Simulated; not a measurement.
System: Cr, space group Im-3m (No. 229) (one of a set of cubic test structures, which need not be the stable phase).

How it was computed, with a development build: equation of state of a cubic crystal from periodic Kohn-Sham density functional theory without spin, third-order Birch-Murnaghan fit to the free energies; pressure corrected for the finite basis. Level: HSE06.

- structure type: bcc
- atoms in cell: 1
- space group number: 229
- lattice centring: body-centred primitive
- k mesh: 6×6×6
- occupation method: Fermi–Dirac
- occupation width: 0.1 eV
- wave cutoff: 420 eV
- datasets: soft-1 PAW
- density tolerance: 1e-10 eV
- bands: 11
- density cutoff ratio: 4
- search for lower states: default
- exchange singularity: regularized

Describe the result: the energy above the lowest point and pressure against volume. The volume takes the values 10.65, 11.00, 11.34, 11.69, 12.04 Å³/atom.

A third-order Birch–Murnaghan fit gives V0 = 11.05 Å³/atom, B0 = 295 GPa and B′ = 4.4. The energy above the lowest point is 13.9 meV/atom at volume 10.65 Å³/atom and 70.0 meV/atom at 12.04 Å³/atom; the lowest computed point is at volume 11.00 Å³/atom (0.0 meV/atom). The pressure falls from 11.7 GPa at volume 10.65 Å³/atom to −21.0 GPa at 12.04 Å³/atom, and changes sign near 11.05 Å³/atom.

| volume (Å³/atom) | energy above the lowest point (meV/atom) | pressure (GPa) |
| --- | --- | --- |
| 10.65 | 13.9 | 11.7 |
| 11.00 | 0.0 | 1.4 |
| 11.34 | 6.8 | −7.4 |
| 11.69 | 31.0 | −14.8 |
| 12.04 | 70.0 | −21.0 |

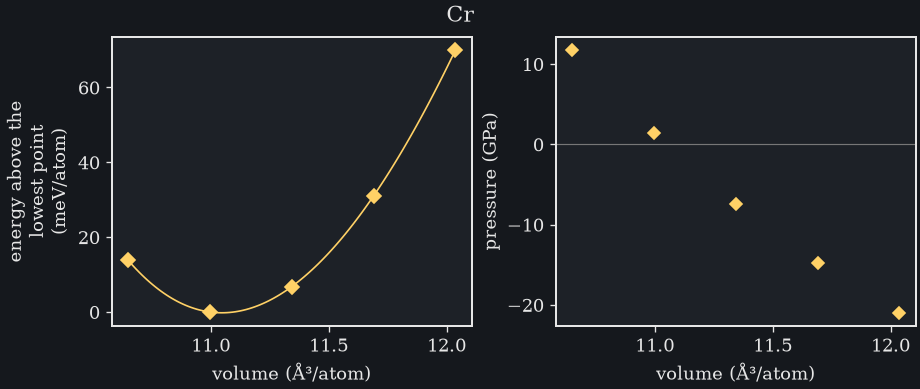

Limits of the calculation: coarse k-mesh, values are not converged in k; known magnet treated without spin, far from its ground state.
